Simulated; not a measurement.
System: SrZrO3, space group Pm-3m (No. 221), 5 atoms in the cell, cubic perovskite type, hydrostatic strain −2.0%.

```yaml
crystal:
  lattice:
    - [4.06471, 0.00000, 0.00000]
    - [0.00000, 4.06471, 0.00000]
    - [0.00000, 0.00000, 4.06471]
  atoms:
    - { symbol: Sr, position: [0.00000, 0.00000, 0.00000] }
    - { symbol: Zr, position: [0.50000, 0.50000, 0.50000] }
    - { symbol: O, position: [0.50000, 0.50000, 0.00000] }
    - { symbol: O, position: [0.50000, 0.00000, 0.50000] }
    - { symbol: O, position: [0.00000, 0.50000, 0.50000] }
```

DFT, HSE06, plane waves, PAW, no spin polarisation, 4×4×4 k mesh.

What will the density of states look like?

There is a gap; over the k points computed it is 5.01 eV (indirect; the smallest direct gap is 5.33 eV). The upper group of valence states starts about 4.6 eV under the valence-band top (which lies at −2.5 eV on this axis), with a gap beneath it; it holds about 18 electrons a cell.

The cell is at 10 GPa in this functional.

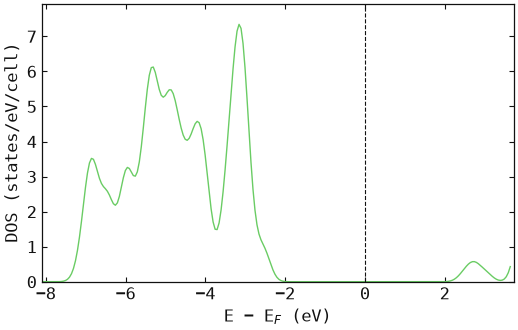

Density of states. Energies are counted from the Fermi level, put mid-gap where there is a gap. The curve is built from the levels of the k mesh with Gaussians 0.4 eV wide, which also blur the band edges.

Time and hardware: the HSE06 single point behind this (5 atoms in its input) took 14 s on one NVIDIA H100 GPU, with 2 threads of AMD EPYC 7R13 (Zen 3). The host was shared, and the program was a development build.
